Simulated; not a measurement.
**GdBr$_{3}$: density, localisation and related maps**

The calculation's input:

```
crystal:
  lattice:
    - [5.347409523, 0.0, 0.0]
    - [-2.6737047615, 4.6309924913, 0.0]
    - [0.0, 0.0, 5.6473125633]
  atoms:
    - { symbol: Gd, position: [0.0, 0.0, 0.0], spin: 7.57 }
    - { symbol: Br, position: [0.3333333333, 0.6666666667, 0.0] }
    - { symbol: Br, position: [0.6666666667, 0.3333333333, 0.0] }
    - { symbol: Br, position: [0.0, 0.0, 0.5] }
basis:
  ecutwfc: 420
kpoints:
  mp_grid: { grid: [6, 6, 6] }
hamiltonian:
  xc: pbe
scf:
  occupations: { method: gaussian, width: 0.02 }
output:
  forces: true
  stress: true
  eigenvalues: true
  populations: true
  write_density: true
  write_potential: true
  elf: true
  volumetric_format: npy
magnetization:
  spin_polarized: true
relax:
  adjacent_minimum: "off"
  f_tol: 0.01
  max_steps: 80
  cell: { stress_tol: 0.05 }
```

Command:

```sh
dft run input.yaml --threads 1 --pin off --max-ram 2560MiB --backend cpu --events-out ev --progress --plain --runs-dir out
```

Below, planes, directions and counts refer to the conventional cell (a = 5.36 Å, b = 5.36 Å, c = 5.64 Å, α = 90.00°, β = 90.00°, γ = 120.00°).

The fields are those of the run's last geometry, not of the input's.

Space group P6/mmm; a structure generated by program, which may or may not match a known phase; spin-polarised.

Level of theory: DFT PBE, scalar-relativistic, plane waves, PAW.

In a PAW calculation such maps are meaningful between the atoms, not at the nuclei.

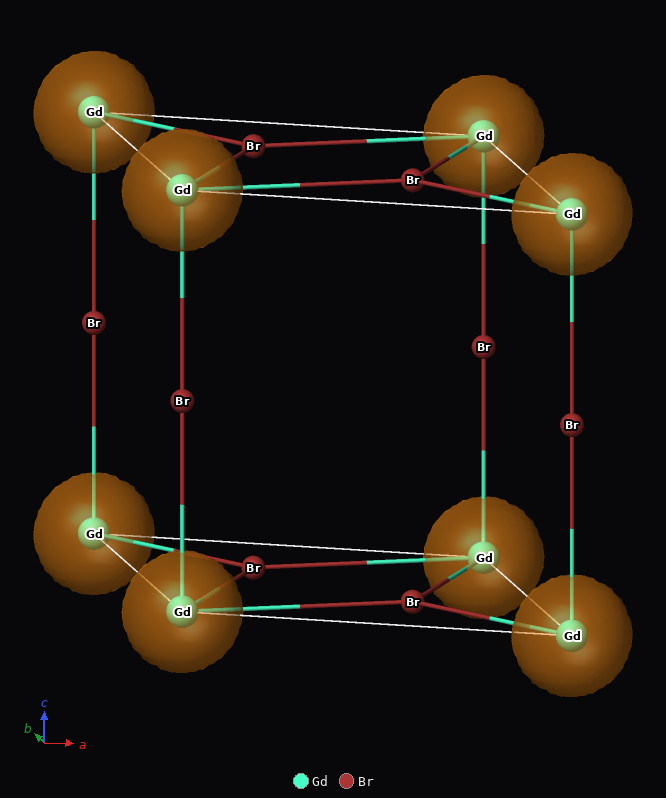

Figure 1. Isosurfaces of the magnetisation density (up minus down) at +0.5 (orange) and −0.5 e/Å³ (purple), seen slightly off an axis. Sticks mark near contacts.

Q: Describe the spin distribution.

A: The largest spin moments sit on Gd: +6.9 μB in one cell of 4 atoms: parallel main moments, as the calculation's own cell holds one site of this kind. The cell of the calculation (4 atoms) carries 7.0 μB of net spin moment. Only one sign reaches the isovalue.

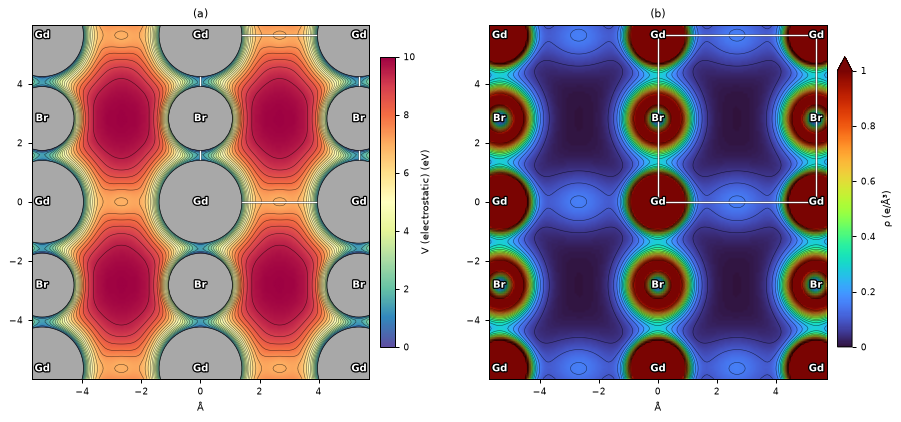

Figure 2. (a) electrostatic potential energy of an electron; (b) valence pseudo-density on the (100) plane of the conventional cell. Grey discs cover the atomic cores in the potential map.

Q: Read the bonding off the picture.

A: The plane passes through Gd and Br nuclei. Gd–Br (2.82 Å): the density is about 0.29 e/Å³ at the midpoint. Between the atoms the lowest density in this plane is 0.003 e/Å³. Outside the cores the potential energy rises away from the atoms and is highest about 2.7 Å from the nearest atoms; its zero is arbitrary.

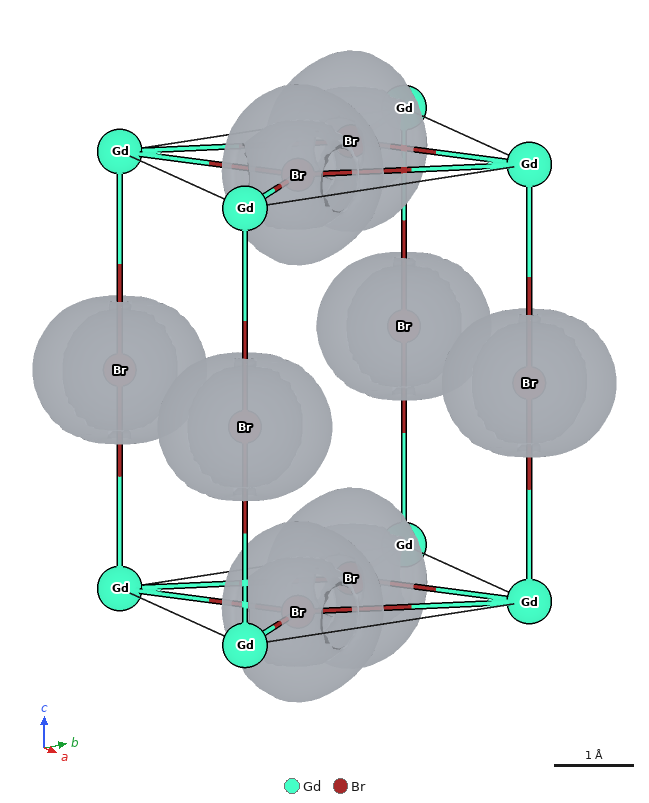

Figure 3. Isosurface of the ELF at 0.85 (grey), seen slightly off an axis. Core shells and regions of very low density are left out. Sticks mark near contacts.

Q: What do the ELF domains correspond to?

A: At this value the surface marks out three regions wrapped around Br (the valence shell of each), counted in one cell of 4 atoms. Regions shared between cells count once. Along the contacts the grid gives the following. Gd–Br (2.82 Å): the ELF is about 0.25 at the midpoint (no localised pair shows between them). Gd–Br (3.10 Å): the ELF is about 0.25 at the midpoint and 0.10 at its lowest between the atoms (no shared electron pair shows on this line).

Q: Does the calculation give a band gap?

A: It is gapped, with a Kohn–Sham gap of 0.64 eV at the computed k-points (the band edges may lie off the mesh, which would make the gap smaller).

The PBE cell relaxation behind this (4 atoms in its input) needed 96 s of wall time on one thread of Arm Neoverse N1, with a peak memory of 0.5 GiB. The host was shared, and the program was a development build.
